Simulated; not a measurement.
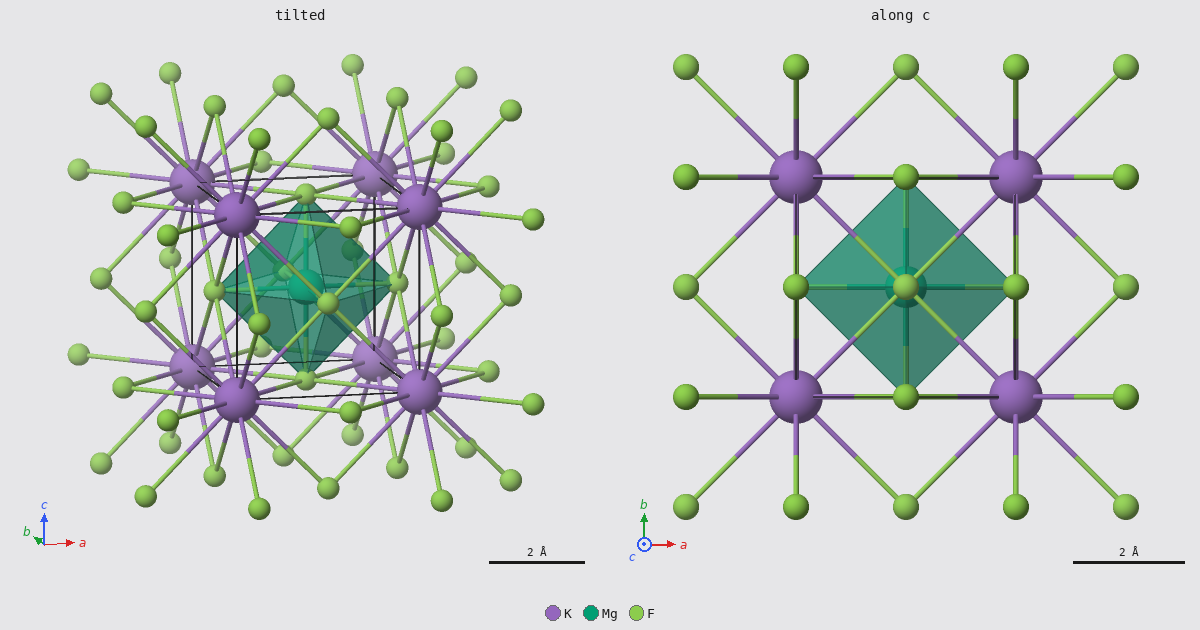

The crystal in a polyhedral representation, seen slightly off an axis and along the c axis. One conventional unit cell is framed, with atoms on its boundary repeated. Some atoms of the next cells are drawn as well.

KMgF3, cubic perovskite, space group Pm-3m (No. 221), a = 3.980 Å, b = 3.980 Å, c = 3.980 Å, α = 90.00°, β = 90.00°, γ = 90.00°. Source of the structure: a structure type filled with these elements by a generator (whether the compound takes this form wasn't checked). Earlier steps of the study may have refined or changed the cell and positions. It was run through an electronic-structure code as a DFT input.

This one geometry was computed with an electronic-structure code (DFT, plane waves, PAW) at six levels of theory: HSE06, LC-wPBE, PBE, dielectric-dependent PBE0 (fraction 1/eps_inf of PBE), PBE0 and r2SCAN. It was relaxed beforehand with r2SCAN.

Question: Which level gives the highest pressure at this volume, and what does that say about its equilibrium volume?

Answer: Highest: PBE (4.1 GPa), which points to the largest equilibrium volume. Lowest, with the smallest volume: dielectric-dependent PBE0 (fraction 1/eps_inf of PBE) (-1.1 GPa). Levels within 0.5 GPa of each other can't be told apart.

Question: How does the band gap change with the level of theory?

Answer: PBE: a gap of 7.37 eV, indirect; r2SCAN: a gap of 8.30 eV, indirect; HSE06: a gap of 9.61 eV, indirect; PBE0: a gap of 10.37 eV, indirect; dielectric-dependent PBE0 (fraction 1/eps_inf of PBE): a gap of 13.17 eV, indirect; LC-wPBE: a gap of 15.44 eV, indirect.

Question: Collect the results in a table.

Answer:
| level | cutoff (eV) | k-mesh of the run's cell | gap (eV) | pressure (GPa) |
| --- | --- | --- | --- | --- |
| HSE06 | 420 | 4×4×4 | 9.61 | 1.4 |
| LC-wPBE | 420 | 4×4×4 | 15.44 | 2.1 |
| PBE | 420 | 6×6×6 | 7.37 | 4.1 |
| dielectric-dependent PBE0 (fraction 1/eps_inf of PBE) | 420 | 4×4×4 | 13.17 | -1.1 |
| PBE0 | 420 | 4×4×4 | 10.37 | 1.3 |
| r2SCAN | 500 | 6×6×6 | 8.30 | 0.0 |

Gaps are taken on the k-mesh, the band path or extra points of each run.

Time and hardware: 6 timed runs behind this (inputs of 5 atoms) took 1.1 to 18 s of wall time each (median 9.9 s), on 4 threads of Arm Neoverse V2. Of these: PBE band structure, 1.1 s; r2SCAN single point, 1.5 s; LC-wPBE single point, 8.3 s; PBE0 single point, 12 s; HSE06 single point, 12 s. Launch command: `dft run input.yaml --threads 4 --pin off --max-ram 7372MiB --backend cpu --events-out ev --progress --plain --runs-dir out`. Each time covers all that its run computed. The hosts were shared with other jobs. The program was a development build.
